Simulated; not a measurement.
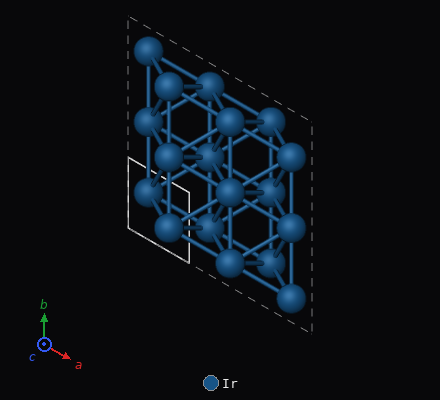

Ir (P6_3/mmc, No. 194): the geometry relaxed with DFT, r2SCAN, plane waves (500 eV) with PAW, scalar-relativistic; the starting structure was generated, so it need not be a known form of this composition.

```
Ir
1.0
     2.72696    0.00000    0.00000
    -1.36348    2.36162    0.00000
     0.00000    0.00000    4.43118
Ir
2
Direct
  0.33333 0.66667 0.25000
  0.66667 0.33333 0.75000
```

What will a Z-contrast image along [001] show? Simulation: incoherent imaging, intensity Z^1.6 per atom, probe width 1.12 Å, thin sample. The probe carries 25 % of its weight in a tail 2.5 times as wide. The display is stretched by a gamma of 0.65; percentages refer to the linear signal. Shot noise and a slight drift were added.

Answer. The columns repeat on a hexagonal net with a repeat of 2.73 Å (plane group p6mm). All columns are alike (Ir). The shortest distance between visible columns is 1.57 Å in projection. Along the beam the structure repeats every 4.43 Å.

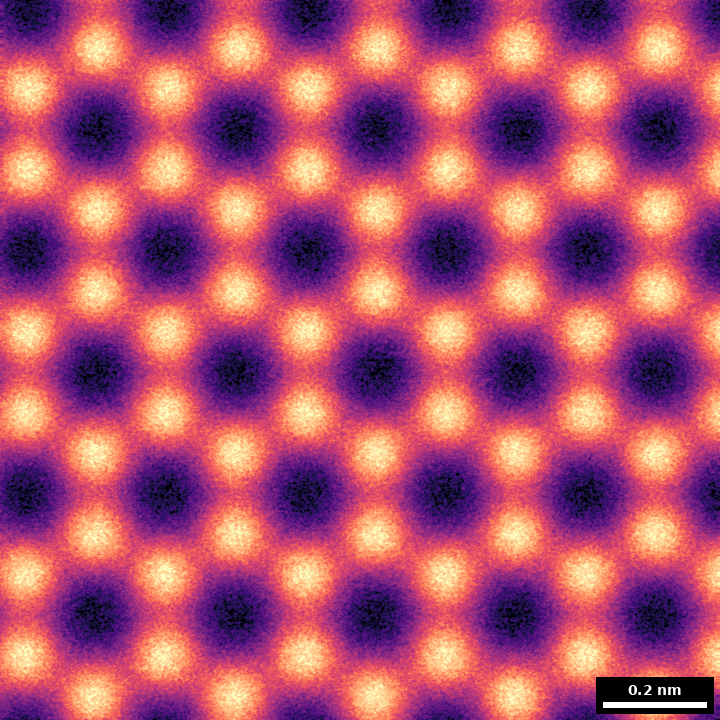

The simulated image.

Run time: a run of the r2SCAN relaxation behind this (2 atoms in its input) took 64 s of wall time on 2 threads of Arm Neoverse V1, with a peak memory of 0.45 GiB. The command was `dft run input.yaml --threads 2 --pin off --max-ram 6144MiB --backend cpu --events-out ev --progress --plain --runs-dir out`. The host was shared, and the program was a development build.
